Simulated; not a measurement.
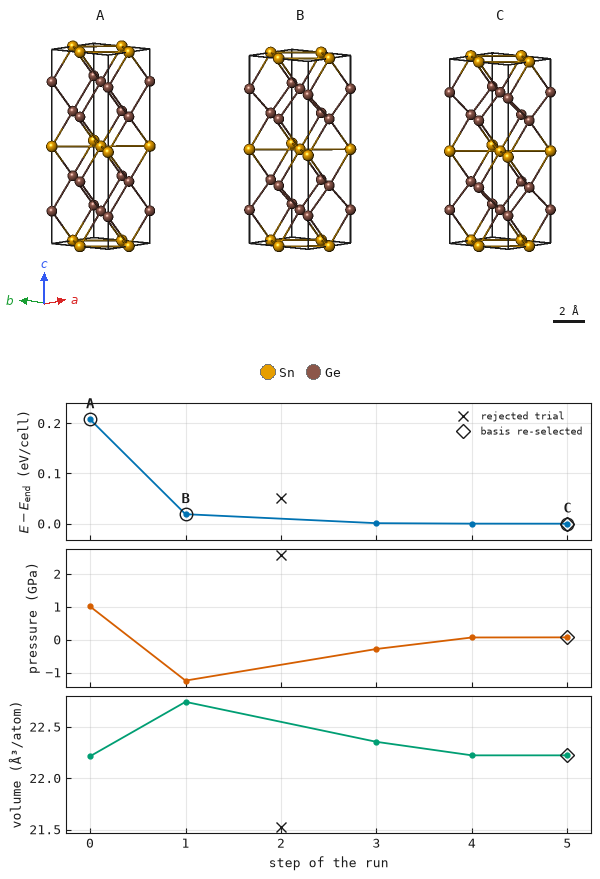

Frames of a relaxation of solid SnGe2 (a generated structure, set up in Fmmm) (coarse preliminary run), marked on the history of the run. The picture is a ball-and-stick view of the conventional cell (4 times the calculation's cell), seen from a free direction. Lengths and directions refer to the drawn axes.

Method: DFT PBE, scalar-relativistic, plane waves, PAW.

Input
```yaml
crystal:
  lattice:
    - [0.0, 2.40998239, 6.44031571]
    - [2.1467719, 0.0, 6.44031571]
    - [2.1467719, 2.40998239, 0.0]
  atoms:
    - { symbol: Sn, position: [0.5, 0.5, 0.5] }
    - { symbol: Ge, position: [0.83333333, 0.83333333, 0.16666667] }
    - { symbol: Ge, position: [0.16666667, 0.16666667, 0.83333333] }
basis:
  ecutwfc: 420
kpoints:
  mp_grid: { grid: [6, 6, 6] }
hamiltonian:
  xc: pbe
scf:
  occupations: { method: gaussian, width: 0.1 }
  lower_state_search: "off"
output:
  forces: true
  stress: true
  eigenvalues: true
relax:
  adjacent_minimum: "off"
  f_tol: 0.04
  max_steps: 70
  cell: { stress_tol: 0.4 }
```

Launched with:
```bash
dft run input.yaml --threads 1 --pin off --max-ram 2560MiB --backend cpu --events-out ev --progress --plain --runs-dir out
```

### Describe the path.

The largest moves relative to the cell, 0.18 Å, are those of Ge2 and Ge3. Ge2 goes along −c. Sn stays in place. The drawn cell changes at constant volume: a 4.294 → 4.360 Å (+1.5 %), b 4.820 → 5.003 Å (+3.8 %), c 12.881 → 12.226 Å (−5.1 %). Some distances before and after: Ge2–Ge3 3.036 → 2.753 Å, Sn1–Sn1 3.227 → 3.318 Å, Sn1–Ge2 3.036 → 3.108 Å. The space group stays Fmmm (No. 69). After 3 accepted moves (5 points after the start) the energy has fallen by 0.208 eV per cell of the calculation. Largest force component: 0.63 eV/Å at the start, 0.0031 eV/Å at the end. Pressure: 1.01 GPa at the start and 0.07 GPa at the end. The line search rejected the trial step at point 2 of the run, counted from 0. At 1 point the geometry stayed and the basis and grid were re-selected for the new cell (energy shift of 0.1 meV per cell of the calculation at most each time). The run took 19 s on 1 thread of Intel(R) Xeon(R) Platinum 8488C (Sapphire Rapids) (shared host), peak memory 0.45 GiB. Energy changes below include the shifts from bases selected anew. From step 0 to 1: Ge atoms move most (0.14 Å), volume +2.4 %, energy −0.189 eV per cell of the calculation. From step 1 to 5: Ge atoms move most (0.04 Å), volume −2.3 %, energy −18.9 meV per cell of the calculation.
